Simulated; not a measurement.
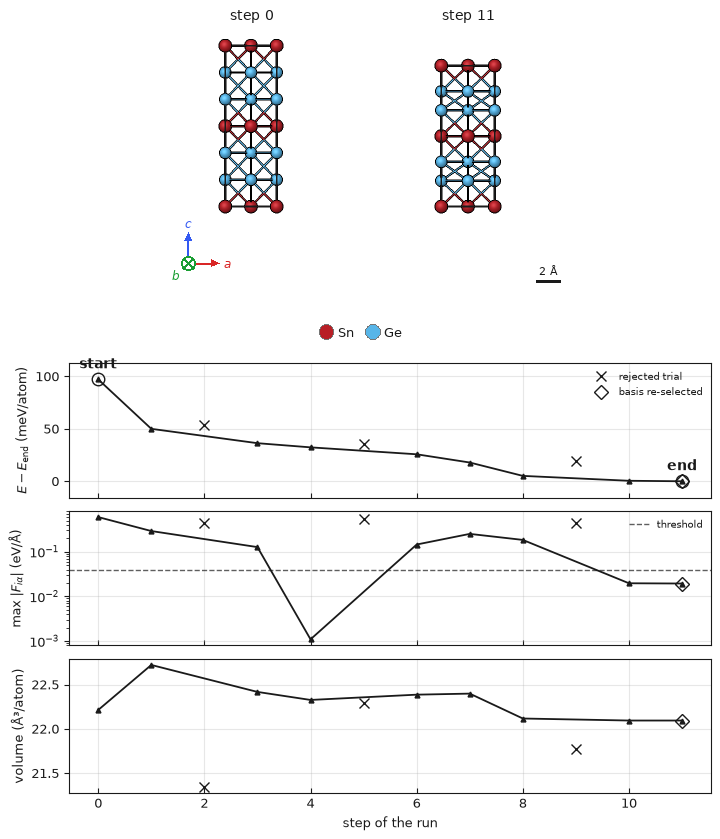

First and last geometry of a relaxation of crystalline SnGe₂ (a generated structure, set up in Fmmm) (coarse preliminary run), with the history of the run. A ball-and-stick model of the conventional cell (4 times the calculation's cell), seen along the b axis. Lengths and directions refer to the drawn axes.

Level of theory: DFT PBE, scalar-relativistic, plane waves, PAW.

Input
```yaml
crystal:
  lattice:
    - [0.0, 2.26284423, 6.7885327]
    - [2.16908393, 0.0, 6.7885327]
    - [2.16908393, 2.26284423, 0.0]
  atoms:
    - { symbol: Sn, position: [0.0, 0.0, 0.0] }
    - { symbol: Ge, position: [0.66666667, 0.66666667, 0.33333333] }
    - { symbol: Ge, position: [0.33333333, 0.33333333, 0.66666667] }
basis:
  ecutwfc: 420
kpoints:
  mp_grid: { grid: [6, 6, 6] }
hamiltonian:
  xc: pbe
scf:
  occupations: { method: gaussian, width: 0.1 }
  lower_state_search: "off"
output:
  forces: true
  stress: true
  eigenvalues: true
relax:
  adjacent_minimum: "off"
  f_tol: 0.04
  max_steps: 70
  cell: { stress_tol: 0.4 }
```

Run as
```bash
dft run input.yaml --threads 1 --pin off --max-ram 2560MiB --backend cpu --events-out ev --progress --plain --runs-dir out
```

> What do the curves and the structures tell?

It converged. Over 7 accepted moves (11 points after the start) the energy falls by 97.2 meV per atom. The largest force component goes from 0.6 to 0.019 eV/Å. Pressure: 0.99 GPa at the start and 0.14 GPa at the end. The line search rejected the trial steps at points 2, 5, 9 of the run, counted from 0. The SCF was repeated once at an unchanged geometry on a basis and grid sized afresh for the cell, which shifted the energy by 0.5 meV per atom at most. The largest moves relative to the cell, 0.19 Å, are those of Ge2 and Ge3. Ge2 goes along +c. Sn stays in place. The volume changes by −0.5 %, with a 4.338 → 4.509 Å (+3.9 %), b 4.526 → 4.945 Å (+9.3 %), c 13.577 → 11.891 Å (−12.4 %). Among the contacts that change: Ge2–Ge3 3.135 → 2.765 Å, Ge2–Ge3 (another image) 3.200 → 2.946 Å, Sn1–Sn1 3.135 → 3.346 Å, Ge2–Ge2 3.135 → 3.346 Å. Among the angles between lasting bonds that change: Sn1–Ge3–Sn1 87.6° → 92.1°. The space group stays Fmmm (No. 69). The run took 38 s on 1 thread of Intel(R) Xeon(R) Platinum 8488C (Sapphire Rapids), with other jobs on the host, peak memory 0.46 GiB.

```csv
step,"E − E(0), meV/atom","largest force component, eV/Å","pressure, GPa","volume, Å³/atom",note
0,0.00,0.5984,0.99,22.213,
1,-47.15,0.2914,-1.00,22.722,
2,-43.32,0.4353,4.10,21.342,rejected
3,-60.84,0.1273,-0.22,22.417,
4,-64.82,0.0011,0.29,22.327,
5,-61.51,0.5461,1.26,22.290,rejected
6,-71.43,0.1454,0.43,22.386,
7,-79.28,0.2516,0.21,22.398,
8,-92.03,0.1844,0.44,22.117,
9,-78.20,0.4326,1.03,21.772,rejected
10,-96.69,0.0197,0.09,22.094,
11,-97.17,0.0195,0.14,22.094,"same geometry, new basis"
```
